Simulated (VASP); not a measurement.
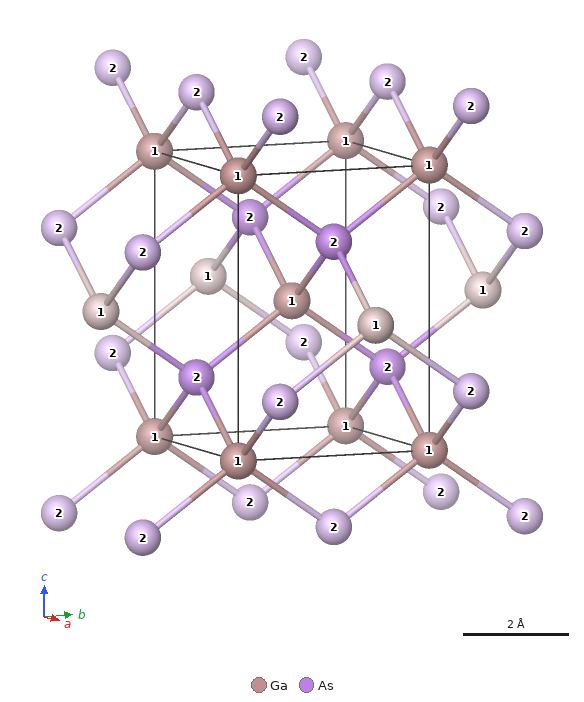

Figure 1. The structure as given in the input (ball-and-stick view of the cell 2 times as large as that of the calculation, set on its symmetry axes, seen slightly off an axis; neighbours outside the cell are drawn fainter; atoms are numbered from 1 in the order of the input).

## GaAs: band-structure calculation

GaAs (I-4m2, 2 atoms in the cell), computed with DFT, r2SCAN, plane waves, PAW (VASP 6.6.1).

The structure was built on a prototype by a generator. The geometry comes from this level: r2SCAN (a point of a series of strains). It belongs to a series of runs on one base structure; here: uniaxial_x strain -2.5%.

OSZICAR
```
N       E                     dE             d eps       ncg     rms          rms(c)
DAV:   1     0.647232454523E+02    0.64723E+02   -0.92577E+03  1936   0.162E+03
DAV:   2    -0.224415602356E+02   -0.87165E+02   -0.83578E+02  2160   0.322E+02
DAV:   3    -0.290183307523E+02   -0.65768E+01   -0.65560E+01  2288   0.679E+01
DAV:   4    -0.291131345173E+02   -0.94804E-01   -0.94793E-01  2360   0.911E+00
DAV:   5    -0.291144457093E+02   -0.13112E-02   -0.13112E-02  2344   0.962E-01    0.324E+00
DAV:   6    -0.270461105452E+02    0.20683E+01   -0.50151E-01  2224   0.133E+01    0.197E+00
DAV:   7    -0.270378057583E+02    0.83048E-02   -0.16923E-01  2224   0.344E+00    0.875E-01
DAV:   8    -0.270413656317E+02   -0.35599E-02   -0.82344E-03  2408   0.738E-01    0.319E-01
DAV:   9    -0.270417696033E+02   -0.40397E-03   -0.13615E-03  2256   0.423E-01    0.461E-02
DAV:  10    -0.270417805203E+02   -0.10917E-04   -0.13002E-04  2400   0.826E-02    0.214E-02
DAV:  11    -0.270417754162E+02    0.51040E-05   -0.15689E-05  2248   0.284E-02    0.263E-03
DAV:  12    -0.270417749512E+02    0.46507E-06   -0.86536E-07  2456   0.159E-02    0.106E-03
DAV:  13    -0.270417765210E+02   -0.15698E-05   -0.79237E-08  1816   0.295E-03    0.305E-04
DAV:  14    -0.270417771433E+02   -0.62231E-06   -0.44318E-08  1216   0.402E-03    0.954E-05
DAV:  15    -0.270417770992E+02    0.44015E-07   -0.52841E-09  1176   0.107E-03
   1 F= -.27041777E+02 E0= -.27041777E+02  d E =-.161201E-25
       N       E                     dE             ncg
DAV:   1     0.158493383141E+04   -0.32304E+04      192
DAV:   2     0.106322327564E+04   -0.52171E+03      208
DAV:   3     0.102510071125E+04   -0.38123E+02      256
DAV:   4     0.102460553263E+04   -0.49518E+00      208
DAV:   5     0.102459825797E+04   -0.72747E-02      272
DAV:   6     0.102459798448E+04   -0.27348E-03      280
DAV:   7     0.102459798245E+04   -0.20375E-05      288
DAV:   8     0.102459798237E+04   -0.74341E-07      200
```

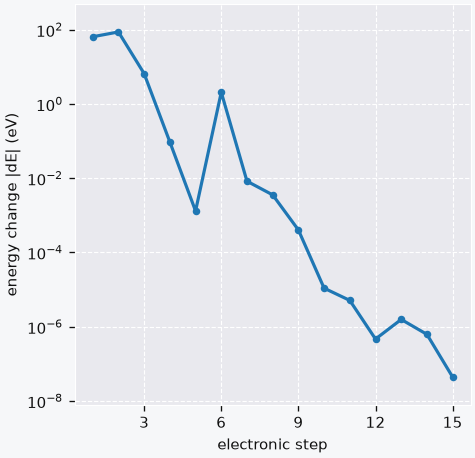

Figure 2. Convergence of the self-consistent field: energy change |dE| against the electronic step. It takes 15 electronic steps. The density is held fixed in the first few steps, and dE rises again when its update begins.

Parts of OUTCAR
```
k-points           NKPTS =     59   k-points in BZ     NKDIM =     59   number of bands    NBANDS=     16

   NELECT =      18.0000    total number of electrons

   dimension x,y,z NGX =    30 NGY =   30 NGZ =   30
   dimension x,y,z NGXF=    60 NGYF=   60 NGZF=   60

  energy-cutoff  :      520.00
  volume of cell :       44.34
      direct lattice vectors                 reciprocal lattice vectors
     0.000000000  2.833085096  2.833085096    -0.181011334  0.176486051  0.176486051
     2.762257968  0.000000000  2.833085096     0.181011334 -0.176486051  0.176486051
     2.762257968  2.833085096  0.000000000     0.181011334  0.176486051 -0.176486051

 k-points in reciprocal lattice and weights: KPOINTS created by Atomic Simulation Env
   0.00000000  0.00000000  0.00000000       0.002
   0.12500000  0.00000000  0.00000000       0.016
   0.25000000  0.00000000  0.00000000       0.016
   0.37500000  0.00000000  0.00000000       0.016
   0.50000000  0.00000000  0.00000000       0.008
   0.12500000  0.12500000  0.00000000       0.008
   0.25000000  0.12500000  0.00000000       0.031
   0.37500000  0.12500000  0.00000000       0.031
   0.50000000  0.12500000  0.00000000       0.031
  -0.37500000  0.12500000 -0.00000000       0.031
  -0.25000000  0.12500000 -0.00000000       0.031
  -0.12500000  0.12500000 -0.00000000       0.016
   0.25000000  0.25000000  0.00000000       0.008
   0.37500000  0.25000000  0.00000000       0.031
   0.50000000  0.25000000  0.00000000       0.031
  -0.37500000  0.25000000  0.00000000       0.031
  -0.25000000  0.25000000 -0.00000000       0.016
   0.37500000  0.37500000  0.00000000       0.008
   0.50000000  0.37500000  0.00000000       0.031
  -0.37500000  0.37500000 -0.00000000       0.016
   0.50000000  0.50000000  0.00000000       0.004
   0.00000000  0.12500000  0.12500000       0.004
   0.25000000  0.12500000  0.12500000       0.008
   0.37500000  0.12500000  0.12500000       0.016
   0.50000000  0.12500000  0.12500000       0.016
  -0.37500000  0.12500000  0.12500000       0.016
  -0.25000000  0.12500000  0.12500000       0.016
  -0.12500000  0.12500000  0.12500000       0.016
   0.37500000  0.25000000  0.12500000       0.016
   0.50000000  0.25000000  0.12500000       0.031
  -0.37500000  0.25000000  0.12500000       0.031
  -0.25000000  0.25000000  0.12500000       0.031
  -0.12500000  0.25000000  0.12500000       0.016
   0.25000000  0.37500000  0.12500000       0.016
   0.50000000  0.37500000  0.12500000       0.016
  -0.37500000  0.37500000  0.12500000       0.031
  -0.25000000  0.37500000  0.12500000       0.016
   0.25000000  0.50000000  0.12500000       0.031
   0.37500000  0.50000000  0.12500000       0.016
  -0.37500000  0.50000000  0.12500000       0.008
   0.25000000 -0.37500000  0.12500000       0.016
   0.37500000 -0.37500000  0.12500000       0.031
   0.50000000 -0.37500000  0.12500000       0.008
   0.37500000 -0.25000000  0.12500000       0.016
   0.00000000  0.25000000  0.25000000       0.004
   0.50000000  0.25000000  0.25000000       0.008
  -0.37500000  0.25000000  0.25000000       0.016
  -0.25000000  0.25000000  0.25000000       0.016
  -0.12500000  0.25000000  0.25000000       0.016
  -0.37500000  0.37500000  0.25000000       0.016
  -0.25000000  0.37500000  0.25000000       0.031
  -0.12500000  0.37500000  0.25000000       0.016
  -0.25000000  0.50000000  0.25000000       0.008
   0.50000000 -0.25000000  0.25000000       0.004
   0.00000000  0.37500000  0.37500000       0.004
  -0.25000000  0.37500000  0.37500000       0.008
  -0.12500000  0.37500000  0.37500000       0.016
  -0.12500000  0.50000000  0.37500000       0.008
   0.00000000  0.50000000  0.50000000       0.002

 E-fermi :   4.0260

 k-point     1 :       0.0000    0.0000    0.0000
  band No.  band energies     occupation
      1     -11.4136      2.00000
      2     -11.4135      2.00000
      3     -11.4073      2.00000
      4     -11.3191      2.00000
      5     -11.3149      2.00000
      6      -9.4914      2.00000
      7       3.8086      2.00000
      8       3.8087      2.00000
      9       3.9567      2.00000
     10       5.0014      0.00000
     11       7.8566      0.00000
     12       7.9317      0.00000
     13       7.9318      0.00000
     14      12.1781      0.00000
     15      14.2839      0.00000
     16      14.7618      0.00000

 k-point     2 :       0.1250    0.0000    0.0000
  band No.  band energies     occupation
      1     -11.4287      2.00000
      2     -11.4095      2.00000
      3     -11.4051      2.00000
      4     -11.3194      2.00000
      5     -11.3149      2.00000
      6      -9.2933      2.00000
      7       1.9477      2.00000
      8       3.5479      2.00000
      9       3.6701      2.00000
     10       5.9338      0.00000
     11       8.2254      0.00000
     12       8.2939      0.00000
     13       8.4986      0.00000
     14      13.1229      0.00000
     15      13.5027      0.00000
     16      13.8353      0.00000

 k-point     3 :       0.2500    0.0000    0.0000
  band No.  band energies     occupation
      1     -11.4644      2.00000
      2     -11.4005      2.00000
      3     -11.3965      2.00000
      4     -11.3193      2.00000
      5     -11.3139      2.00000
      6      -8.7417      2.00000
      7      -0.3761      2.00000
      8       3.0567      2.00000
      9       3.2213      2.00000
     10       5.7424      0.00000
     11       8.7941      0.00000
     12       8.8433      0.00000
     13      10.4179      0.00000
     14      13.3503      0.00000
     15      13.3884      0.00000
     16      13.6726      0.00000

 k-point     4 :       0.3750    0.0000    0.0000
  band No.  band energies     occupation
      1     -11.4953      2.00000
      2     -11.3933      2.00000
      3     -11.3893      2.00000
      4     -11.3176      2.00000
      5     -11.3111      2.00000
      6      -8.0024      2.00000
      7      -2.2516      2.00000
      8       2.6751      2.00000
      9       2.8755      2.00000
     10       5.3955      0.00000
     11       8.8303      0.00000
     12       8.9945      0.00000
     13      12.1080      0.00000
     14      13.5912      0.00000
     15      14.6740      0.00000
     16      14.7650      0.00000

 k-point     5 :       0.5000    0.0000    0.0000
  band No.  band energies     occupation
      1     -11.5070      2.00000
      2     -11.3908      2.00000
      3     -11.3869      2.00000
      4     -11.3163      2.00000
      5     -11.3093      2.00000
      6      -7.5783      2.00000
      7      -3.0639      2.00000
      8       2.5374      2.00000
      9       2.7513      2.00000
     10       5.2654      0.00000
     11       8.7609      0.00000
     12       8.9561      0.00000
     13      12.1842      0.00000
     14      15.1266      0.00000
     15      16.3780      0.00000
     16      16.6509      0.00000

 [... the levels of 53 k-points are left out ...]

 k-point    59 :       0.0000    0.5000    0.5000
  band No.  band energies     occupation
      1     -11.5424      2.00000
      2     -11.3562      2.00000
      3     -11.3562      2.00000
      4     -11.3506      2.00000
      5     -11.2987      2.00000
      6      -6.7086      2.00000
      7      -3.1185      2.00000
      8       0.8973      2.00000
      9       0.8974      2.00000
     10       5.4694      0.00000
     11       5.6295      0.00000
     12      14.8780      0.00000
     13      14.8781      0.00000
     14      15.9216      0.00000
     15      17.8595      0.00000
     16      17.9562      0.00000

  Total        0.8817795      0.4224941      0.4224941      0.0000000      0.0000000      0.0000000
  in kB       31.8608307     15.2657365     15.2657365      0.0000000      0.0000000      0.0000000
  external PRESSURE =      20.7974346 kB  Pullay stress =       0.0000000 kB

 POSITION                                       TOTAL-FORCE (eV/Angst)
 -----------------------------------------------------------------------------------
      0.00000      0.00000      0.00000         0.000000      0.000000      0.000000
      1.38113      1.41654      1.41654        -0.000000     -0.000000     -0.000000
 -----------------------------------------------------------------------------------
    total drift:                                0.000009     -0.000002     -0.000002

  FREE ENERGIE OF THE ION-ELECTRON SYSTEM (eV)
  ---------------------------------------------------
  free  energy   TOTEN  =       -27.0417770992 eV

  energy  without entropy=      -27.0417770992  energy(sigma->0) =      -27.04177710
```

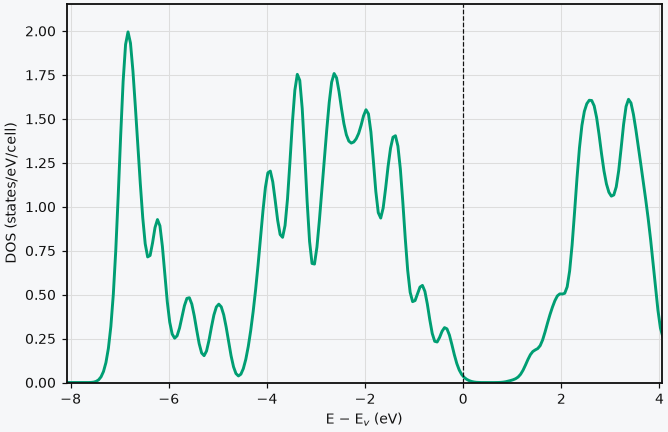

Figure 3. Density of states (the curve is built from the levels of the k mesh with Gaussians 0.3 eV wide, which also blur the band edges), with energies from the valence-band top. There is a gap of 1.04 eV on the k-point mesh. Small ripples come from the finite k-point mesh.

The run was set up as follows.

INCAR
```
ENCUT = 520.000000
SIGMA = 0.010000
EDIFF = 1.00e-07
ALGO = Normal
METAGGA = R2SCAN
PREC = Accurate
IBRION = -1
ISIF = 2
ISMEAR = 0
NBANDS = 16
NELM = 120
NSW = 0
LASPH = .TRUE.
LCHARG = .TRUE.
LELF = .TRUE.
LWAVE = .FALSE.
LREAL = .FALSE.
```

KPOINTS
```
KPOINTS created by Atomic Simulation Environment
0
Gamma
8 8 8
0 0 0
```

KPOINTS_OPT
```
special points
6
Reciprocal
0.0000000000 0.0000000000 0.0000000000 1
-0.5000000000 -0.5000000000 0.0000000000 1
-0.3750000000 -0.3750000000 0.2500000000 1
-0.3750000000 0.0000000000 0.3750000000 1
0.0000000000 0.0000000000 0.5000000000 1
-0.5000000000 -0.2500000000 0.2500000000 1
```

POSCAR
```
Ga As
 1.0000000000000000
     0.0000000000000000    2.8330850957000000    2.8330850957000000
     2.7622579683000001    0.0000000000000000    2.8330850957000000
     2.7622579683000001    2.8330850957000000    0.0000000000000000
 Ga  As
   1   1
Cartesian
  0.0000000000000000  0.0000000000000000  0.0000000000000000
  1.3811289841500001  1.4165425478500000  1.4165425478500000
```

Launch command:
```bash
mpirun -np 1 vasp_std
```

Results in brief

| quantity | value |
| --- | --- |
| outcome | converged |
| space group (tolerance 0.01 Å) | I-4m2 (119) |
| electrons treated | 18 |
| free energy | −27.0418 eV |
| Fermi energy | 4.026 eV |
| band gap | 1.04 eV |
| pressure | 2.08 GPa |
| largest force (length of the vector) | under 0.001 eV/Å |
| hardware | 1 CPU thread, shared host |
| wall time | 2.2 min |
| peak memory | 0.21 GiB |

Hardware: one MPI rank of Intel Xeon Platinum 8488C. The machine was shared with other jobs.
